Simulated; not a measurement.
PaAs$_{2}$: several calculations on one system

Part 1: Relaxation

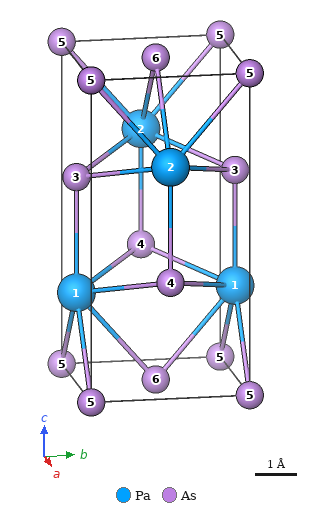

A crystal of PaAs2 (built on the UAs2 type) (coarse preliminary run), before the relaxation. The picture is a ball-and-stick view of the cell of the calculation, seen slightly off an axis.

Case: volume 21.924 Å^3/atom.

Computed with an electronic-structure code, DFT PBE, scalar-relativistic, plane waves, PAW.

Input
```yaml
crystal:
  lattice:
    - [3.9983034394, 0.0, 0.0]
    - [0.0, 3.9983034394, 0.0]
    - [0.0, 0.0, 8.2285544159]
  atoms:
    - { symbol: Pa, position: [0.5, 0.0, 0.2808951409], spin: 0.05 }
    - { symbol: Pa, position: [0.0, 0.5, 0.7191048591], spin: 0.05 }
    - { symbol: As, position: [0.5, 0.0, 0.6396719764] }
    - { symbol: As, position: [0.0, 0.5, 0.3603280236] }
    - { symbol: As, position: [0.0, 0.0, 0.0] }
    - { symbol: As, position: [0.5, 0.5, 0.0] }
basis:
  ecutwfc: 420
  ecutrho_ratio: 4
kpoints:
  mp_grid: { grid: [4, 4, 4] }
hamiltonian:
  xc: pbe
scf:
  occupations: { method: gaussian, width: 0.05 }
output:
  forces: true
  stress: true
  eigenvalues: true
  populations: true
magnetization:
  spin_polarized: true
relax:
  f_tol: 0.01
  max_steps: 40
  cell: { stress_tol: 0.1, fix: [volume] }
```

Run as
```bash
dft run input.yaml --threads 8 --pin off --max-ram 12288MiB --backend cpu --events-out ev --progress --plain --runs-dir out
```

### Where does the relaxation end?

The largest moves relative to the cell, 0.008 Å, are those of As3 and As4. As4 goes along −c. Largest moves by element: As 0.008 Å, Pa 0.006 Å. The drawn cell changes at constant volume: a = b 3.998 → 4.009 Å (+0.3 %), c 8.229 → 8.185 Å (−0.5 %). Near-neighbour distances that change, for instance: Pa1–As3 2.952 → 2.938 Å. The space group stays P4/nmm (No. 129). Over 3 accepted moves (4 points after the start) the energy falls by 0.4 meV per atom. Largest force component left free by the constraints: 0.041 eV/Å at the start, 0.0025 eV/Å at the end. Pressure: 0.01 GPa at the start and −0.09 GPa at the end. The SCF was repeated once at an unchanged geometry on a basis and grid sized afresh for the cell, which shifted the energy by less than 0.05 meV per atom at most. The program noted that the starting moments weren't kept. The run took 20 s on 8 threads of Arm Neoverse V1, with other jobs on the host, peak memory 0.86 GiB.

History of the run:

```json
{"step": "0", "E − E(0), meV/atom": "0.00", "largest force component, eV/Å": "0.0409", "pressure, GPa": "0.01", "note": ""}
{"step": "1", "E − E(0), meV/atom": "-0.17", "largest force component, eV/Å": "0.0650", "pressure, GPa": "-0.16", "note": ""}
{"step": "2", "E − E(0), meV/atom": "-0.36", "largest force component, eV/Å": "0.0124", "pressure, GPa": "-0.09", "note": ""}
{"step": "3", "E − E(0), meV/atom": "-0.36", "largest force component, eV/Å": "0.0025", "pressure, GPa": "-0.09", "note": ""}
{"step": "4", "E − E(0), meV/atom": "-0.36", "largest force component, eV/Å": "0.0025", "pressure, GPa": "-0.09", "note": "same geometry, new basis"}
```

Final geometry:

```xyz
6
Lattice="4.0089 0.0000 0.0000 0.0000 4.0089 0.0000 0.0000 0.0000 8.1852" Properties=species:S:1:pos:R:3 pbc="T T T"
Pa    2.0044    0.0000    2.3053
Pa    0.0000    2.0044    5.8799
As    2.0044    0.0000    5.2435
As    0.0000    2.0044    2.9417
As    0.0000    0.0000    0.0000
As    2.0044    2.0044    0.0000
```

Limits of the set-up: the k-point mesh may be coarse for a cell with partly filled bands.

Part 2: Dynamics

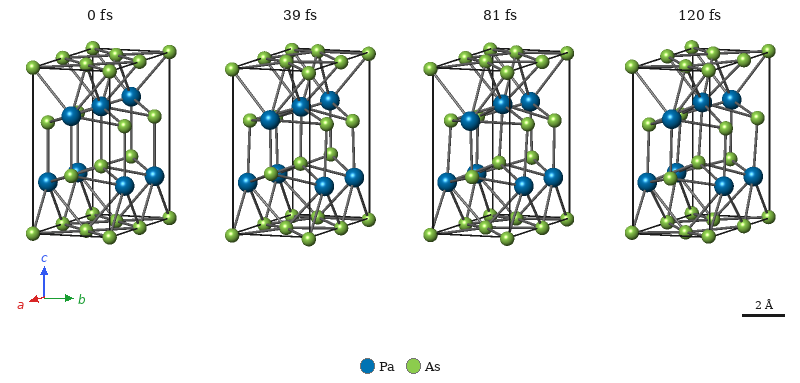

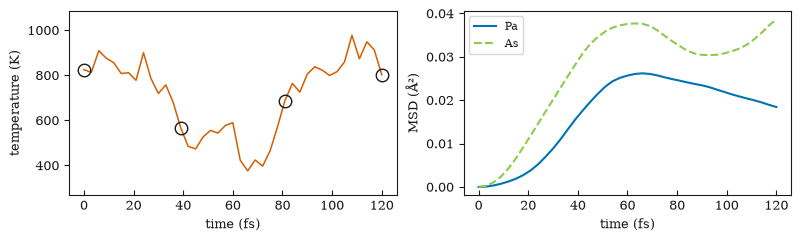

Molecular dynamics of a 12-atom cell of PaAs2 (built on the UAs2 type), 120 fs long. Frames and the history of the run. A ball-and-stick model of the simulation cell, seen slightly off an axis. Bonds to atoms that aren't drawn are left out.

Method: DFT PBE, scalar-relativistic, plane waves, PAW. Run with plane-wave cutoff 420 eV; k-point mesh 2 × 4 × 2; Gaussian smearing 0.05 eV; spin collinear; Langevin thermostat (NVT); set temperature 900 K; time step 3 fs.

The input:
```yaml
crystal:
  lattice:
    - [8.0289054352, 0.0, 0.0]
    - [0.0, 4.0144527176, 0.0]
    - [0.0, 0.0, 8.1607412544]
  atoms:
    - { symbol: Pa, position: [0.25, 0.0, 0.2807091745], spin: 0.05 }
    - { symbol: Pa, position: [0.0, 0.5, 0.7192908255], spin: 0.05 }
    - { symbol: As, position: [0.25, 0.0, 0.6406701594] }
    - { symbol: As, position: [0.0, 0.5, 0.3593298406] }
    - { symbol: As, position: [0.0, 0.0, 0.0] }
    - { symbol: As, position: [0.25, 0.5, 0.0] }
    - { symbol: Pa, position: [0.75, 0.0, 0.2807091745], spin: 0.05 }
    - { symbol: Pa, position: [0.5, 0.5, 0.7192908255], spin: 0.05 }
    - { symbol: As, position: [0.75, 0.0, 0.6406701594] }
    - { symbol: As, position: [0.5, 0.5, 0.3593298406] }
    - { symbol: As, position: [0.5, 0.0, 0.0] }
    - { symbol: As, position: [0.75, 0.5, 0.0] }
basis:
  ecutwfc: 420
  ecutrho_ratio: 4
kpoints:
  mp_grid: { grid: [2, 4, 2] }
hamiltonian:
  xc: pbe
scf:
  occupations: { method: gaussian, width: 0.05 }
  lower_state_search: "off"
output:
  forces: true
  stress: true
  eigenvalues: true
  populations: true
magnetization:
  spin_polarized: true
md:
  timestep: 3.0
  n_steps: 40
  ensemble: nvt_langevin
  temperature: 900
  initial_velocities: maxwell_boltzmann
  seed: 256228
```

Run as
```bash
dft run input.yaml --threads 8 --pin off --max-ram 12288MiB --backend cpu --events-out ev --progress --plain --runs-dir out
```

> What do the frames and curves show?

The mean temperature in the second half is 708 K (standard deviation 190 K). The potential energy still changes at the end, so equilibrium isn't shown. The potential energy in the second half lies on average 82.7 meV per atom above the first frame. The mean pressure there is 1.9 GPa. In the second half of the run the atoms are, in the root-mean-square, this far from where they began (common drift taken out): As 0.18 Å, Pa 0.15 Å. The run lasts only 120 fs, too short to tell vibration from diffusion.

Limits of the set-up: the k-point mesh may be coarse for a cell with partly filled bands.

Cost: 8.9 min on 8 threads of Arm Neoverse V1 (shared host), peak memory 1.8 GiB.

Part 3: Dynamics

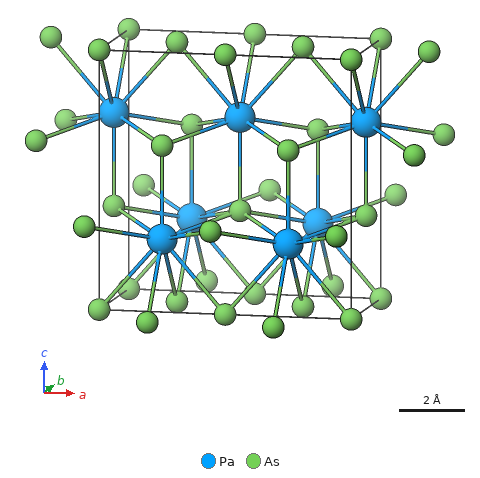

Starting frame of a dynamics run of a 12-atom cell of PaAs2 (built on the UAs2 type). The picture is a ball-and-stick view of the simulation cell, seen slightly off an axis. Bonds to atoms that aren't drawn are left out.

Theory: DFT PBE, scalar-relativistic, plane waves, PAW.

Input
```yaml
crystal:
  lattice:
    - [8.0289054352, 0.0, 0.0]
    - [0.0, 4.0144527176, 0.0]
    - [0.0, 0.0, 8.1607412544]
  atoms:
    - { symbol: Pa, position: [0.25, 0.0, 0.2807091745], spin: 0.05 }
    - { symbol: Pa, position: [0.0, 0.5, 0.7192908255], spin: 0.05 }
    - { symbol: As, position: [0.25, 0.0, 0.6406701594] }
    - { symbol: As, position: [0.0, 0.5, 0.3593298406] }
    - { symbol: As, position: [0.0, 0.0, 0.0] }
    - { symbol: As, position: [0.25, 0.5, 0.0] }
    - { symbol: Pa, position: [0.75, 0.0, 0.2807091745], spin: 0.05 }
    - { symbol: Pa, position: [0.5, 0.5, 0.7192908255], spin: 0.05 }
    - { symbol: As, position: [0.75, 0.0, 0.6406701594] }
    - { symbol: As, position: [0.5, 0.5, 0.3593298406] }
    - { symbol: As, position: [0.5, 0.0, 0.0] }
    - { symbol: As, position: [0.75, 0.5, 0.0] }
basis:
  ecutwfc: 420
  ecutrho_ratio: 4
kpoints:
  mp_grid: { grid: [2, 4, 2] }
hamiltonian:
  xc: pbe
scf:
  occupations: { method: gaussian, width: 0.05 }
  lower_state_search: "off"
output:
  forces: true
  stress: true
  eigenvalues: true
  populations: true
magnetization:
  spin_polarized: true
md:
  timestep: 3.0
  n_steps: 40
  ensemble: nvt_langevin
  temperature: 600
  initial_velocities: maxwell_boltzmann
  seed: 408302
```

Launched with:
```bash
dft run input.yaml --threads 8 --pin off --max-ram 12288MiB --backend cpu --events-out ev --progress --plain --runs-dir out
```

**What does the trajectory do?**

The mean temperature in the second half is 451 K (standard deviation 114 K). The potential energy still changes at the end, so equilibrium isn't shown. The potential energy in the second half lies on average 46.8 meV per atom above the first frame. The mean pressure there is 1.3 GPa. In the second half of the run the atoms are, in the root-mean-square, this far from where they began (common drift taken out): As 0.14 Å, Pa 0.12 Å. The run lasts only 120 fs, too short to tell vibration from diffusion.

Along the run (each row but the first and the last is the mean over the interval that it begins):

```
time (fs)  potential energy (meV/atom)  T (K)  p (GPa)
      0.0                          0.0    550      0.3
     12.0                         10.0    471      0.5
     24.0                         25.0    413      0.9
     36.0                         40.4    315      1.3
     48.0                         52.6    236      1.6
     60.0                         59.0    248      1.7
     72.0                         52.1    470      1.6
     84.0                         42.7    526      1.3
     96.0                         40.2    546      1.1
    108.0                         41.0    468      1.0
    120.0                         42.0    440      0.9
```

The paths of the atoms, magnified 3 times:

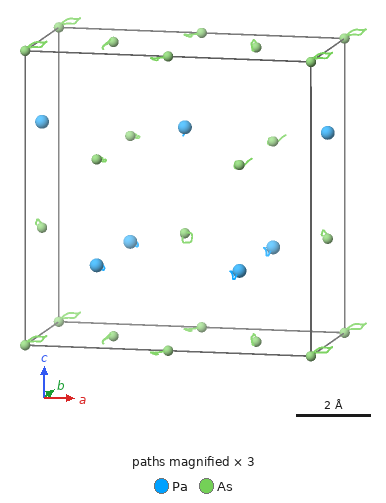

Limits of the set-up: the k-point mesh may be coarse for a cell with partly filled bands.
